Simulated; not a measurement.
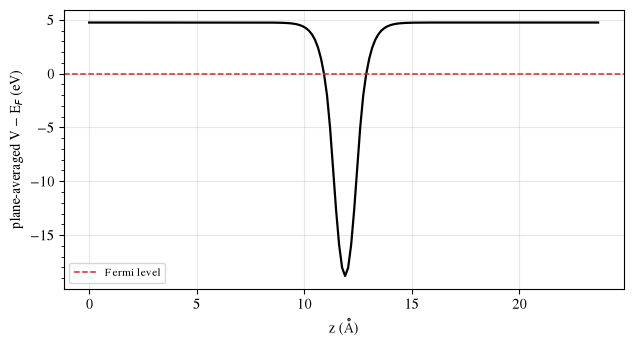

Si. Plane average of the electrostatic potential energy of an electron across the slab.

A structure generated by program, which may or may not match a known phase.

These are results of DFT PBE, scalar-relativistic, plane waves, PAW, not measurements.

```
Si
1.0
     2.39932    0.00000    0.00000
     0.00000    2.41794    0.00000
     0.00000    0.00000   23.80000
Si
1
Cartesian
  1.1997 1.2090 7.0001
```

How far below the vacuum level is the Fermi level?

The potential is flat in the vacuum, 4.74 eV above the Fermi level; this is the work function, the same on both faces.

How thick is the slab, and how wide the vacuum?

The outermost nuclei are 0.0 Å apart, in 1 atomic plane; the rest of the cell's height, 23.8 Å, is vacuum.

The PBE cell relaxation behind this needed 96 s of wall time on one thread of Intel Xeon Platinum 8259CL (Skylake/Cascade Lake), with a peak memory of 0.55 GiB. The host was shared, and the program was a development build.
